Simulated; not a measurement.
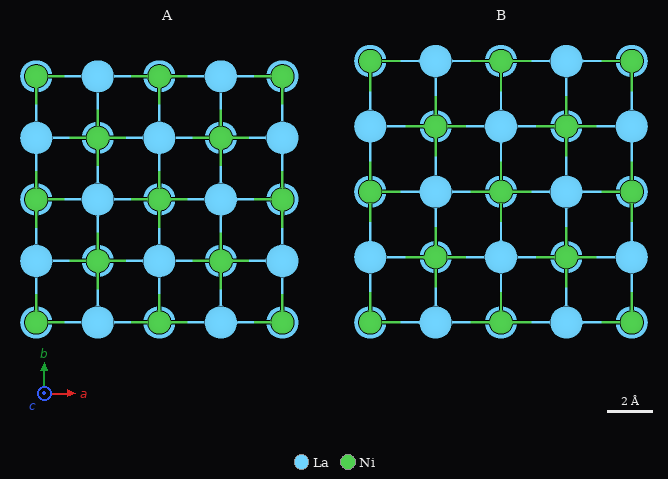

Two geometries of a crystal of LaNi (a generated structure, set up in Fm-3m) (coarse preliminary run), drawn at one scale. One is the start of a relaxation, the other its converged end. Style: ball-and-stick. Shown: the conventional cell (4 times the calculation's cell), repeated 2 × 2 × 1 with one cell outlined, along the c axis. Lengths and directions refer to the drawn axes.

Computed with DFT PBE, scalar-relativistic, plane waves, PAW. (plane-wave cutoff 420 eV; k-point mesh 6 × 6 × 6; occupations gaussian; smearing width 0.1 eV; collinear spin; cell and atoms relaxed; force threshold 0.04 eV/Å; at most 70 steps)

Q: Which geometry has the lower energy?

A: Structure B is the relaxed one. Over 3 accepted moves (5 points after the start) the energy falls by 0.299 eV per cell of the calculation. All forces vanish by symmetry, so only the cell relaxes. The pressure goes from 13.34 to 0.04 GPa. At 2 points the geometry stayed and the basis and grid were re-selected for the new cell (energy shift of 3.0 meV per cell of the calculation at most each time). The atoms keep their places relative to the cell (all moves are under 0.005 Å). Cell: a = b = c 5.478 → 5.818 Å (+6.2 %). Volume +19.9 %. Some distances before and after: La–Ni 2.739 → 2.909 Å. The space group stays Fm-3m (No. 225). The program noted that the starting moments weren't kept. Cost: 11 s on 1 thread of Intel(R) Xeon(R) Platinum 8488C (Sapphire Rapids) (shared host), peak memory 0.41 GiB.
